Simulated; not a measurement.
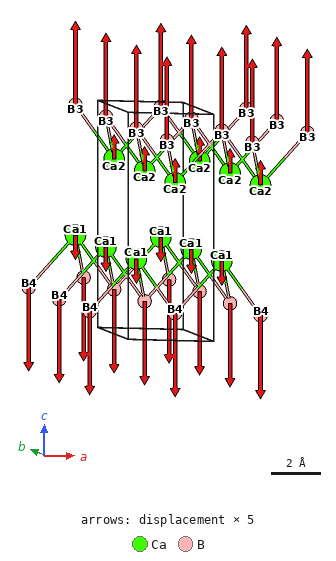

A relaxation of solid CaB (a generated structure, set up in P-3m1) (coarse preliminary run). The starting structure is drawn; red arrows show the displacements (the part carried along by the change of the cell is left out), magnified 5 times.

The picture is a ball-and-stick view of the cell of the calculation, repeated 2 × 3 × 1 with one cell outlined, seen slightly off an axis.

Computed with DFT PBE, scalar-relativistic, plane waves, PAW.

The input:
```yaml
crystal:
  lattice:
    - [3.54008924, 0.0, 0.0]
    - [-1.77004462, 3.06580721, 0.0]
    - [0.0, 0.0, 9.38331397]
  atoms:
    - { symbol: Ca, position: [0.33333333, 0.66666667, 0.32219161] }
    - { symbol: Ca, position: [0.66666667, 0.33333333, 0.67780839] }
    - { symbol: B, position: [0.33333333, 0.66666667, 0.89624939] }
    - { symbol: B, position: [0.66666667, 0.33333333, 0.10375061] }
basis:
  ecutwfc: 420
kpoints:
  mp_grid: { grid: [6, 6, 2] }
hamiltonian:
  xc: pbe
scf:
  occupations: { method: gaussian, width: 0.1 }
  lower_state_search: "off"
output:
  forces: true
  stress: true
  eigenvalues: true
relax:
  adjacent_minimum: "off"
  f_tol: 0.04
  max_steps: 70
  cell: { stress_tol: 0.4 }
```

Launched with:
```bash
dft run input.yaml --threads 1 --pin off --max-ram 2048MiB --backend cpu --events-out ev --progress --plain --runs-dir out
```

**Atoms of which element are displaced furthest, and by how much?**

Boron: up to 0.70 Å, against 0.21 Å for calcium.

**What happened in the run?**

Over 8 accepted moves (9 points after the start) the energy falls by 4.242 eV per cell of the calculation. Largest force component: 1.4 eV/Å at the start, 0.016 eV/Å at the end. The pressure goes from −6.02 to −0.02 GPa. The SCF was repeated once at an unchanged geometry on a basis and grid sized afresh for the cell, which shifted the energy by 2.7 meV per cell of the calculation at most. The largest moves relative to the cell, 0.70 Å, are those of B3 and B4. B3 goes along +c. By element the largest moves are B 0.70 Å, Ca 0.21 Å. Cell: a = b 3.540 → 3.298 Å (−6.8 %), c 9.383 → 7.996 Å (−14.8 %). Volume −26.0 %. Some distances before and after: Ca1–B3 3.997 → 2.500 Å, B3–B4 2.823 → 1.923 Å, Ca1–Ca1 3.540 → 3.298 Å, Ca1–B4 2.895 → 2.937 Å. New near contacts form: B3–B4 (2.82 → 1.92 Å), Ca1–B3 (4.00 → 2.50 Å), Ca2–B4 (4.00 → 2.50 Å). Among the angles between lasting bonds that change: B4–Ca1–B4 75.4° → 68.3°, Ca1–B4–Ca1 75.4° → 68.3°. The space group stays P-3m1 (No. 164). The run took 14 s on 1 thread of Arm Neoverse V2 (shared host), peak memory 0.33 GiB.
